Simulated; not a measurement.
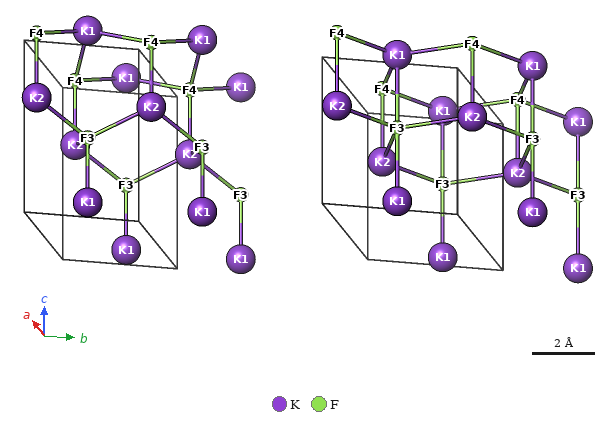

Two geometries of a crystal of KF (built on the wurtzite type), drawn at one scale. One is the start of a relaxation, the other its converged end. The picture is a ball-and-stick view of the cell of the calculation, repeated 2 × 2 × 1 with one cell outlined, seen from a free direction.

These are results of an electronic-structure code, DFT, PBEsol, plane waves, PAW, not measurements. Set-up: plane-wave cutoff 420 eV; k-point mesh 6 × 6 × 4; occupations fermi dirac; smearing width 0.03 eV; no spin polarisation; cell and atoms relaxed; force threshold 0.01 eV/Å; at most 120 steps.

**Which geometry has the lower energy?**

The right one is the relaxed one. Over 16 accepted moves (20 points after the start) the energy falls by 209 meV per atom. Largest force component: 0.036 eV/Å at the start, under 0.0001 eV/Å at the end. Pressure: 11.37 GPa at the start and 0.01 GPa at the end. The SCF was repeated 4 times at an unchanged geometry on a basis and grid sized afresh for the cell, which shifted the energy by 28.6 meV per atom at most. The largest moves relative to the cell, 0.33 Å, are those of K1, K2, F3 and F4. F4 goes along +c. Largest moves by element: F 0.33 Å, K 0.33 Å. Cell: a = b 3.781 → 4.465 Å (+18.1 %), c 6.175 → 5.261 Å (−14.8 %). Volume +18.8 %. Near-neighbour distances that change, for instance: K1–F3 3.859 → 2.631 Å, K1–F3 (another image) 2.316 → 2.631 Å, K1–F4 2.316 → 2.578 Å. New near contacts form: K1–F3 (3.86 → 2.63 Å), K2–F4 (3.86 → 2.63 Å). Bond angles that change, for instance: F3–K1–F4 109.5° → 90.0°, K1–F3–K2 109.5° → 90.0°, F4–K1–F4 109.5° → 120.0°. The space group (tolerance 0.01 Å) goes from P6_3mc (No. 186) to P6_3/mmc (No. 194).

Run time: the PBEsol relaxation behind this (4 atoms in its input) took 50 s (wall time) on 2 threads of Intel Xeon at 2.7 GHz, with a peak memory of 0.41 GiB. Command: `dft run input.yaml --threads 2 --pin off --max-ram 2211MiB --backend cpu --events-out ev --progress --plain --runs-dir out`. The host was shared with other jobs. The program was a development build.
